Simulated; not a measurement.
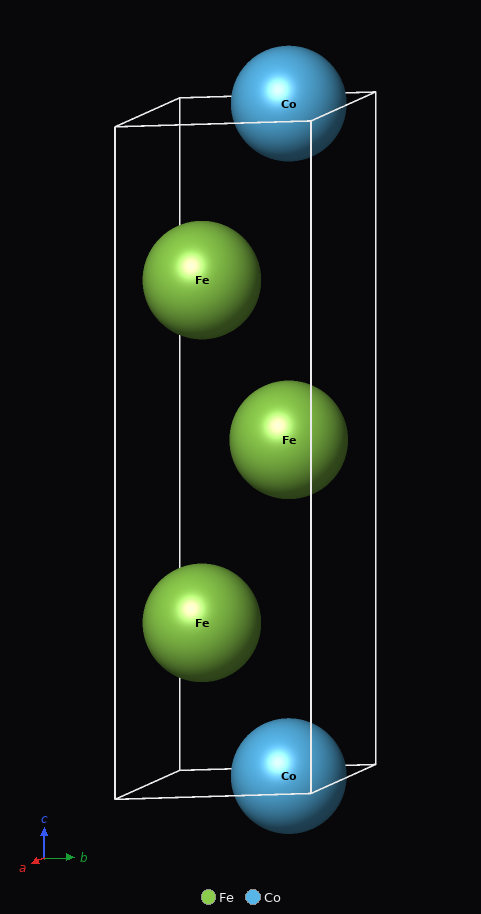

The figure gives a spheres-only picture of the atoms, viewed slightly off an axis. The box is the simulation cell; atoms on or close to its faces, edges and corners are drawn wherever they repeat.

```xyz
4
Lattice="2.5120 0.0000 0.0000 -1.2560 2.1755 0.0000 0.0000 0.0000 8.5589" Properties=species:S:1:pos:R:3 pbc="T T T"
Fe    0.0000    1.4503    4.2794
Fe    1.2560    0.7252    2.0984
Fe    1.2560    0.7252    6.4605
Co    0.0000    1.4503    0.0000
```

Method: DFT PBE, scalar-relativistic, plane waves, PAW; plane-wave cutoff 420 eV, k-point mesh 24×24×6, Gaussian smearing of 0.1 eV, collinear spins. The state is ferromagnetic.

**How are the electrons shared out in a Bader analysis?**

Fe 0.00 to +0.05 e; Co -0.09 e. Little charge moves, as in a metallic or covalent solid.

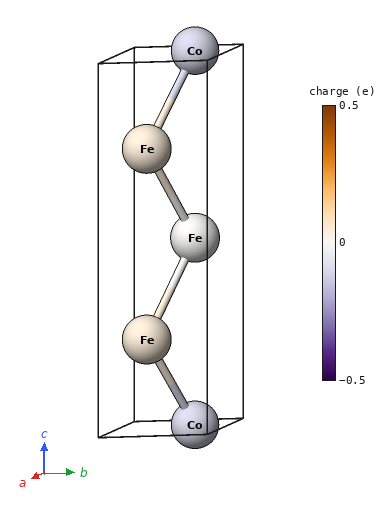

The atoms coloured by those charges.

The structure comes from a structure type filled with these elements by a generator (whether the compound takes this form wasn't checked). Earlier steps of the study, as a rule a relaxation of our own, may have changed the cell and positions, so they can lie some per cent off the listed ones. It was run through an electronic-structure code as a DFT input.

The run behind this (4 atoms in its input, 2 SCF iterations) took 1.9 min of wall time on 4 threads of Intel Xeon at 2.5 GHz (Skylake/Cascade Lake), with a peak memory of 0.99 GiB. The command was `dft run input.yaml --threads 4 --pin off --max-ram 8192MiB --backend cpu --events-out ev --progress --plain --runs-dir out`. The host was shared, and the program was a development build.
